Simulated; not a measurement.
# GaAs: Wannier-function calculation

- system: GaAs (P6₃/mmc, 4 atoms in the cell)
- method: maximally localised Wannier functions of r2SCAN bands, plane waves, PAW, no spin polarisation

The structure was built on a prototype by a generator. The geometry comes from this level: r2SCAN. It belongs to a series of runs on one base structure; here: all s p, disentangled. Figures and captions count atoms from 1; the log counts them from 0 in places.

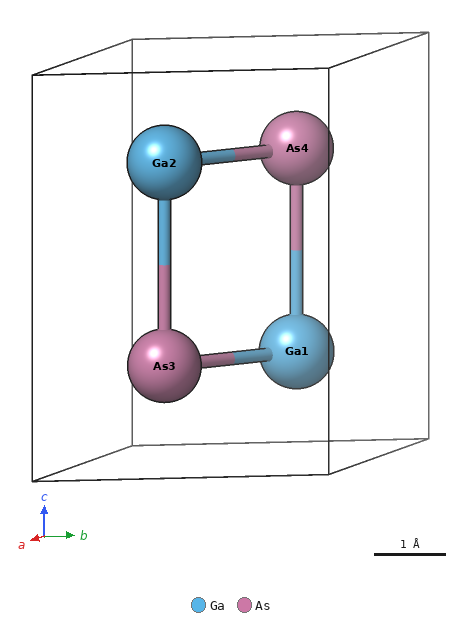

Figure 1. The input geometry (ball-and-stick view of the cell of the calculation, seen slightly off an axis; atoms are numbered from 1 in the order of the input). An atom can appear more than once, as a periodic image. Near neighbours in the periodic cell (some may lie outside the picture): Ga has 5 As at 2.45 to 2.89 Å; As has 5 Ga at 2.45 to 2.89 Å.

## Results in brief

- outcome: converged
- space group (tolerance 0.01 Å): P6₃/mmc (194)
- electrons treated: 56
- free energy: −17309.9379 eV
- total spread of the Wannier functions: 27.837 Å²
- Fermi energy: 8.224 eV
- band gap: none (metallic)
- hardware: 4 threads of Arm Neoverse V2, 24 GiB of memory available, shared host
- wall time: 19 s (CPU time 70 s)
- peak memory: 0.78 GiB

## The input
```yaml
crystal:
  lattice:
    - [4.2497555659, 0.0, 0.0]
    - [-2.124877783, 3.6803962799, 0.0]
    - [0.0, 0.0, 5.7732405026]
  atoms:
    - { symbol: Ga, position: [0.3333333333, 0.6666666667, 0.25] }
    - { symbol: Ga, position: [0.6666666667, 0.3333333333, 0.75] }
    - { symbol: As, position: [0.6666666667, 0.3333333333, 0.25] }
    - { symbol: As, position: [0.3333333333, 0.6666666667, 0.75] }
kpoints:
  mp_grid: { grid: [6, 6, 4] }
  band_path:
    path:
      - [[0.0, 0.0, 0.0], [0.5, -4.403100554997e-17, -5.488671280292e-19], [0.3333333333333, 0.3333333333333, -3.659114186833e-19], [0.0, 0.0, 0.0], [-7.980795160537e-36, -1.407197879783e-35, 0.5], [0.5, -4.39561414751e-17, 0.5], [0.3333333333333, 0.3333333333333, 0.5], [-7.980795160537e-36, -1.407197879783e-35, 0.5]]
      - [[0.5, -4.39561414751e-17, 0.5], [0.5, -4.403100554997e-17, -5.488671280292e-19]]
      - [[0.3333333333333, 0.3333333333333, 0.5], [0.3333333333333, 0.3333333333333, -3.659114186833e-19]]
    npoints: 10
hamiltonian:
  xc: r2scan
scf:
  occupations: { method: fermi_dirac, width: 0.02 }
  n_extra_bands: 16
output:
  forces: false
  stress: false
  eigenvalues: true
  wannier:
    kmesh: [6, 6, 4]
    projections:
      - { species: As, l: s, shell: 4 }
      - { species: As, l: p, shell: 4 }
      - { species: Ga, l: s, shell: 4 }
      - { species: Ga, l: p, shell: 4 }
    minimise: true
    write_hr: true
    conv_tol: 1.0e-08
    max_iter: 3000
    disentanglement: { window: [-17.74, 24.26], frozen_window: [0.26, 9.76] }
```

## File wannier.win
```
! dft wannier90 interface
! projections by site (counted from 0) and shell: 2 4S, 3 4S, 2 4P, 3 4P, 0 4S, 1 4S, 0 4P, 1 4P
! states of the run's bands (counted from 1): 1-10, 21-47
num_bands = 37
num_wann  = 16
num_iter  = 2000
conv_tol = 1e-8
conv_window = 5
dis_win_min = -17.74
dis_win_max = 24.26
dis_froz_min = 0.26
dis_froz_max = 9.76
dis_num_iter = 10000
guiding_centres = true
write_hr = true

begin unit_cell_cart
Ang
       4.2497555658747626    2.886751710502051e-11                      0.0
      -2.1248777829623813        3.680396279907423                      0.0
                      0.0                      0.0             5.7732405026
end unit_cell_cart

begin atoms_frac
Ga        0.3333333333333333       0.6666666666666666                     0.25
Ga        0.6666666666666666       0.3333333333333333                     0.75
As        0.6666666666666666       0.3333333333333333                     0.25
As        0.3333333333333333       0.6666666666666666                     0.75
end atoms_frac

mp_grid = 6 6 4
```

Command:
```bash
dft run input.yaml --threads 4 --pin off --max-ram 3686MiB --backend cpu --events-out ev --progress --plain --runs-dir out
```

## The program's output
```
scf.n_extra_bands = 16 over 28 filled bands (N_el = 56.0): the run solves 44 bands
Engine: dft, aarch64-unknown-linux-gnu
Pseudopotentials: kind: paw
Pseudopotential: Ga, paw, valence charge 13, recommended cutoff 500 eV (meta_gga), Ga.paw
Pseudopotential: As, paw, valence charge 15, recommended cutoff 500 eV (meta_gga), As.paw
Functional definition: r2SCAN
  parameter k0 = 0.174
  parameter k1 = 0.065
  parameter a1 = 4.9479
  exchange = r2scan_x(k0 = k0, k1 = k1, a1 = a1)
  correlation = r2scan_c
Crystal: 4 atoms, lattice volume = 90.298 Å³
Basis set: ecut = 500 eV, 2307 PW (Γ), exchange–correlation on 128×128×180 points (64 copies of the dense FFT grid, shifted against one another)
Bands: 44, of which v1, the nominal top of the filled ones, is band 28 counted from 1 (27 counted from 0)
Symmetry: 24 space group operations
Space group: P63/mmc (ITA 194), of the structure as read, at distance tolerance 4.5e-5 Å
k-points: 21 of 144
Non-local potential: Ga, projectors of the file, l = 0: 2, l = 1: 2, l = 2: 3, l = 3: 1
Non-local potential: As, projectors of the file, l = 0: 2, l = 1: 2, l = 2: 3, l = 3: 1
PAW form: soft (Blöchl's): semilocal exchange-correlation on the pseudo side does not see the compensation charge
PAW frozen core: Ga, regenerated for the run's functional (the file was generated under x = pbe(κ = 0.804, μ = 0.2195149727645171), c = pbe(β = 0.06672455060314922))
PAW frozen core: As, regenerated for the run's functional (the file was generated under x = pbe(κ = 0.804, μ = 0.2195149727645171), c = pbe(β = 0.06672455060314922))
PAW one-centre angular grid: Ga, 590 points (default); XC on 160 Gauss nodes
PAW one-centre angular grid: As, 590 points (default); XC on 160 Gauss nodes
Initial density: superposition of atomic densities (neutral atoms: chi_scale 0, normalization atom), corrected by the library's trained network
Initial wavefunctions: pseudopotential atomic-orbital guess
Functional: x = r2scan, c = r2scan; τ floored in thin density (d = 2e-4 eV/Å³)
SCF iter   1: F=—  HF=-17309.920739 eV  |F-HF|=—  |Δ(HF+E_count)|=         —  Δρ=7.88e-3  dr2=2.55e-2  dr2_τ=5.53e-3  ethr=1.77e-3  ⟨swp⟩=5.8  Hψ=3783  notcnv=0  defer=39
preconditioner: auto → LDOS  [insulator: Δε(μ)=0.177 eV  Ē_g=19.598 eV  σ=0.020 eV  W_gap=0.66  n_scr=22 (ndim 8)  ℏωp=23.4 eV  f_vac=0.095  D(μ)=1.56/eV (n_scr^D=8)  ε∞_Penn≈2.4  β→1.0]
SCF iter   2: F=—  HF=-17309.973486 eV  |F-HF|=—  |Δ(HF+E_count)|=   5.27e-2  Δρ=7.01e-3  dr2=2.92e-2  dr2_τ=2.14e-4  ethr=4.55e-5  ⟨swp⟩=3.0  Hψ=1997  notcnv=0  defer=174
SCF iter   3: F=—  HF=-17309.938073 eV  |F-HF|=—  |Δ(HF+E_count)|=   3.54e-2  Δρ=9.61e-4  dr2=4.01e-4  dr2_τ=4.32e-6  ethr=4.55e-5  ⟨swp⟩=2.7  Hψ=1554  notcnv=0  defer=174
SCF iter   4: F=—  HF=-17309.937991 eV  |F-HF|=—  |Δ(HF+E_count)|=   8.22e-5  Δρ=3.23e-4  dr2=1.72e-4  dr2_τ=1.10e-6  ethr=7.16e-7  ⟨swp⟩=2.0  Hψ=1500  notcnv=0  defer=174
SCF iter   5: F=—  HF=-17309.937866 eV  |F-HF|=—  |Δ(HF+E_count)|=   1.25e-4  Δρ=1.05e-4  dr2=1.25e-5  dr2_τ=1.97e-7  ethr=3.08e-7  ⟨swp⟩=2.0  Hψ=1342  notcnv=0  defer=174
SCF iter   6: F=—  HF=-17309.937863 eV  |F-HF|=—  |Δ(HF+E_count)|=   3.14e-6  Δρ=2.38e-5  dr2=6.15e-7  dr2_τ=4.74e-9  ethr=2.23e-8  ⟨swp⟩=2.5  Hψ=1321  notcnv=0  defer=174
SCF iter   7: F=-17309.937863 eV  HF=-17309.937863 eV  |F-HF|=2.54e-9  |Δ(HF+E_count)|=   9.78e-8  Δρ=2.58e-6  dr2=3.62e-9  dr2_τ=7.67e-11  ethr=1.79e-10  ⟨swp⟩=8.7  Hψ=4212  notcnv=0
SCF 1 converged in 7 iterations: F = -17309.937863 eV  dr2 = 3.62e-9
  greatest PAW one-centre occupation: 0.999 electrons in one spin orbital (limit 2), on the As atom at site 3 (counted from 0), in its partial waves of l = 2
NSCF: frozen V_eff on 93 k-points
NSCF: frozen V_eff on 25 k-points
the Wannier pass solved 25 of the 144 points of its mesh, and has the states at the others by symmetry: states obtained by the crystal's operations at points that were solved too leave a residual of 2.86e-13 eV (read by the count's bands and the next), within 5.56e-6 eV
NSCF: frozen V_eff on 25 k-points
the Wannier pass solved 25 of the 144 points of its mesh, and has the states at the others by symmetry: states obtained by the crystal's operations at points that were solved too leave a residual of 5.99e-13 eV (read by the count's bands and the next), within 5.56e-6 eV
SCF converged after 7 iterations
Free energy (F): -17309.937863 eV
Harris-Foulkes:  -17309.937863 eV  (|F-HF|=2.54e-9)
Internal energy: -17309.935396 eV  (E = F + TS)
E sigma→0 (E₀):  -17309.936629 eV
Entropy (-TS):   -0.002467 eV (-0.617 meV/atom)
Fermi energy:    8.224236 eV
--- Per-component energies (eV) ---
  E_band       = -661.314611
  E_kinetic    = 435.458511
  E_local      = -7789.652053  (includes V_loc(G=0)·N_el)
  E_nonlocal   = -486.662208
  E_hartree    = 3930.021446
  E_xc         = -272.283750
  E_vxc        = -286.666128  (∫ρ·V_xc dr)
  E_paw        = -7702.614859  (= ΣΔE_a)
  E_vpaw       = -408.943747  (= ΣTr[D̂ρ^β])
  E_aug_tail   = -0.000095  (compensation charges beyond the density's cutoff)
  E_vtau       = 15.108133  (kinetic-family band-sum trace: ∫τ·v_τ [+ j·A + Jᵃ·Aᵃ] dr)
  E_ewald      = -5419.981432
  E_core_change = -4.220955  (= ΣΔE_core)
  E_smearing   = -0.002467  (= −TS)
  E_closure    = 0.000000  (closes the sum)
  Σ components = -17309.937863   (vs F -17309.937863, Δ=0.00e0)
--- Band table (eV; the first three rows and the last of 21) ---
  k-point 0: bands = ["-27.8783", "-27.8783", "-27.8783", "-27.8783", "-27.8495", "-27.8487", "-27.8466", "-27.8466", "-27.8438", "-27.8438", "-7.4876", "-7.3512", "-7.3482", "-7.3482", "-7.3477", "-7.3477", "-7.3009", "-7.3009", "-7.2683", "-7.2683", "-5.1998", "-2.6713", "2.7992", "5.7220", "5.7585", "5.7585", "7.4968", "7.4968", "8.6534", "9.0354", "11.2563", "11.2563", "13.4801", "13.4801", "14.3626", "14.9987", "16.1882", "16.1882", "18.0936", "18.6702", "18.8006", "18.8006", "18.9204", "21.0850"]
  k-point 1: bands = ["-27.8783", "-27.8783", "-27.8783", "-27.8783", "-27.8494", "-27.8488", "-27.8461", "-27.8461", "-27.8442", "-27.8442", "-7.4660", "-7.3690", "-7.3505", "-7.3505", "-7.3501", "-7.3501", "-7.2936", "-7.2936", "-7.2714", "-7.2714", "-4.9509", "-3.2520", "3.6766", "5.9694", "5.9694", "6.2477", "6.8841", "7.1896", "7.1896", "10.3949", "11.3883", "11.3883", "12.6211", "12.8924", "12.8924", "15.3300", "16.7757", "17.1590", "17.1590", "18.6714", "19.9416", "19.9416", "21.2750", "21.8361"]
  k-point 2: bands = ["-27.8783", "-27.8783", "-27.8783", "-27.8783", "-27.8490", "-27.8490", "-27.8451", "-27.8451", "-27.8451", "-27.8451", "-7.4158", "-7.4158", "-7.3524", "-7.3524", "-7.3524", "-7.3524", "-7.2807", "-7.2807", "-7.2807", "-7.2807", "-4.2382", "-4.2382", "5.2495", "5.2495", "6.5314", "6.5314", "6.5314", "6.5314", "8.0862", "8.0862", "11.9584", "11.9584", "11.9584", "11.9584", "14.5378", "14.5378", "16.4410", "16.4410", "19.5781", "19.5781", "19.5781", "19.5781", "22.7335", "22.7335"]
  k-point 20: bands = ["-27.8782", "-27.8782", "-27.8782", "-27.8782", "-27.8487", "-27.8487", "-27.8453", "-27.8453", "-27.8449", "-27.8449", "-7.4045", "-7.4045", "-7.3503", "-7.3503", "-7.3135", "-7.3135", "-7.2912", "-7.2912", "-7.2883", "-7.2883", "-2.8295", "-2.8295", "0.7465", "0.7465", "3.9504", "3.9504", "8.2613", "8.2613", "10.7993", "10.7993", "13.0274", "13.0274", "13.8911", "13.8911", "14.4720", "14.4720", "16.7138", "16.7138", "21.0460", "21.0460", "23.0192", "23.0192", "23.9774", "23.9774"]
Wannier search: line search 1 of at most 3000: gauge-dependent spread (as the search counts it) 10.2874452 Å², largest recent change 3.7e0 Å² and fall left 1.2e-2 Å² against conv_tol 1.0e-8 Å², 0 stops escaped
```

## File wannier.spreads.toml
```
omega_i_ang2 = 23.383185047449615
omega_d_ang2 = 0.03988578819015932
omega_od_ang2 = 4.413773453389535
omega_total_ang2 = 27.836844289029308
least_projectability = 0.8476414222337224
b_vectors_match_mmn = true
n_iter = 50
converged = true
rejected_fitted_steps = 1
dis_converged = true
dis_n_iter = 373
dis_n_moved = 0
dis_level_miss = 0.005047782409643193

[[wannier]]
r = [0.000001756249735581641, 1.9000469159803814, 4.171336439969522]
spread = 1.5474928918381927

[[wannier]]
r = [0.47938788654593667, 2.73036870899166, 4.171329385409841]
spread = 1.5474932202955145

[[wannier]]
r = [-0.4793823099953471, 2.7303678237442286, 4.171317314943652]
spread = 1.5474940491494635

[[wannier]]
r = [1.6455037686671172, 0.9500291118967666, 1.2849355161956528]
spread = 1.5481676330659546

[[wannier]]
r = [2.1248733664902653, 1.7803282352188128, 1.2849229122847348]
spread = 1.5481681543769206

[[wannier]]
r = [2.6042481978455223, 0.9500347540822613, 1.2849226248279224]
spread = 1.5481688693459699

[[wannier]]
r = [2.124885625834331, 1.2268028451979893, 1.9258608995243258]
spread = 1.5738582655922162

[[wannier]]
r = [-0.0000071943968163266, 2.453606425195093, 4.812069724461825]
spread = 1.5747308764690615

[[wannier]]
r = [-0.000000022953048549985682, 1.6693425630654721, 1.2581667581659381]
spread = 1.9085443944985094

[[wannier]]
r = [0.6791849689794719, 2.8457252141259595, 1.2581675586253638]
spread = 1.9085449975978328

[[wannier]]
r = [-0.6791851360893696, 2.8457252819197336, 1.2581680571500509]
spread = 1.9085451536314295

[[wannier]]
r = [1.4456131985793583, 0.8346252129012216, 4.514733758677887]
spread = 1.9092995198348817

[[wannier]]
r = [2.8041419543704413, 0.83462541430031, 4.514734709131488]
spread = 1.9092996187363198

[[wannier]]
r = [2.124877745650013, 2.0111457198753695, 4.51473396195393]
spread = 1.9092996897306556

[[wannier]]
r = [2.124878182232396, 1.2267987300414185, 3.76656848440834]
spread = 1.9736182297802856

[[wannier]]
r = [0.00000019800963079944287, 2.453597065607742, 2.0071735049109876]
spread = 1.9741187250851162

[[curvature_check]]
after_line_search = 15
omega_tilde_before_ang2 = 7.501007055154568
krylov_steps = 69
lowest_ritz_value_ang2 = -3.916675211910155
residual_ang2 = 3.2471700649715804e-17
settled = true
first_negative_step = 3
curvature_along_ang2 = -1.7009573613178754
angle_rad = 1.5707963267948966
omega_tilde_after_ang2 = 6.182440819382479
outcome = "escaped"

[[curvature_check]]
after_line_search = 50
omega_tilde_before_ang2 = 4.453659241579694
krylov_steps = 54
lowest_ritz_value_ang2 = 0.12417911185718077
residual_ang2 = 1.4894933188201717e-9
settled = true
outcome = "no-negative-curvature"
```

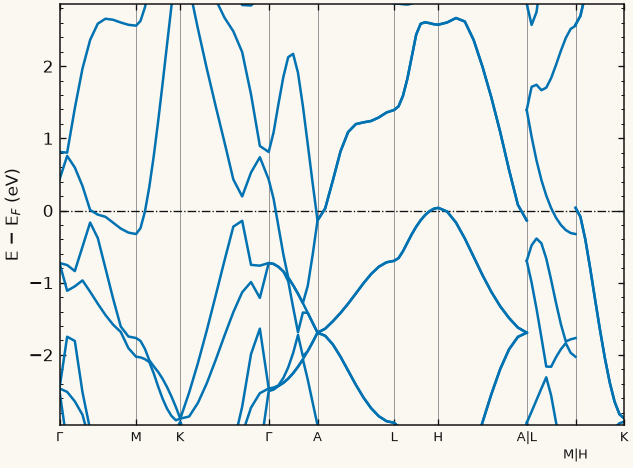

Figure 2. Band structure along Γ–M–K–Γ–A–L–H–A|L–M|H–K, with energies from the Fermi level. Bands cross the Fermi level: a metal at this level of theory.
